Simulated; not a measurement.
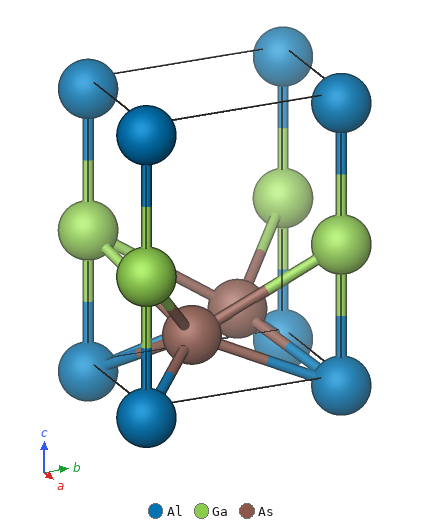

An orthographic ball-and-stick view of the structure, slightly off an axis. The frame is the simulation cell; atoms at its boundary are shown with their periodic copies.

The run was set up as follows:
```yaml
crystal:
  lattice:
    - [4.6910845163, 0.0, 0.0]
    - [-2.3455422581, 4.0625983624, 0.0]
    - [0.0, 0.0, 5.0787632718]
  atoms:
    - { symbol: Al, position: [0.0, 0.0, 0.9609006384] }
    - { symbol: Ga, position: [0.0, 0.0, 0.4602595637] }
    - { symbol: As, position: [0.3333333333, 0.6666666667, 0.1615300039] }
    - { symbol: As, position: [0.6666666667, 0.3333333333, 0.1615300039] }
basis:
  ecutwfc: 420
kpoints:
  mp_grid: { grid: [12, 12, 10] }
  band_path:
    path:
      - [[0.0, 0.0, 0.0], [0.5, 0.0, 0.0], [0.33333333, 0.33333333, 0.0], [0.0, 0.0, 0.0], [0.0, 0.0, 0.5], [0.5, 0.0, 0.5], [0.33333333, 0.33333333, 0.5], [0.0, 0.0, 0.5]]
      - [[0.5, 0.0, 0.5], [0.5, 0.0, 0.0]]
      - [[0.33333333, 0.33333333, 0.5], [0.33333333, 0.33333333, 0.0]]
    npoints: 14
hamiltonian:
  xc: pbe
scf:
  occupations: { method: gaussian, width: 0.1 }
  n_extra_bands: 10
output:
  forces: true
  stress: true
  eigenvalues: true
  populations: true
  dos: { projected: true, de: 0.02, nscf_kmesh: { grid: [15, 15, 12] } }
  bader: true
  write_density: true
  write_potential: true
  elf: true
  volumetric_format: npy
```
Run as:
```sh
dft run input.yaml --threads 1 --pin off --max-ram 2560MiB --backend cpu --events-out ev --progress --plain --runs-dir out
```

Level of theory: DFT PBE, scalar-relativistic, plane waves, PAW. Settings were wavefunction cutoff 420 eV, a 12×12×10 mesh of k-points, Gaussian smearing of 0.1 eV, no spin polarisation.

### Predict the Bader charges.

Al +1.19 e; Ga -0.22 e; As -0.49 e.

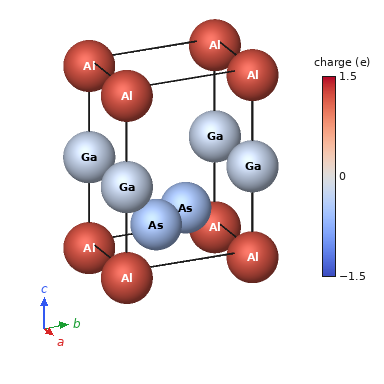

The atoms coloured by those charges.

It derives from a random cell made by a generator, so it need not be a real form of the compound. Earlier steps of the study may have refined or changed the cell and positions. An electronic-structure calculation with the program was run on it.

The PBE single point behind this (4 atoms in its input) took 58 s of wall time on one thread of Intel Xeon Platinum 8559C (Emerald Rapids), with a peak memory of 0.72 GiB. The host was shared, so the time is rough. The program was a development build.
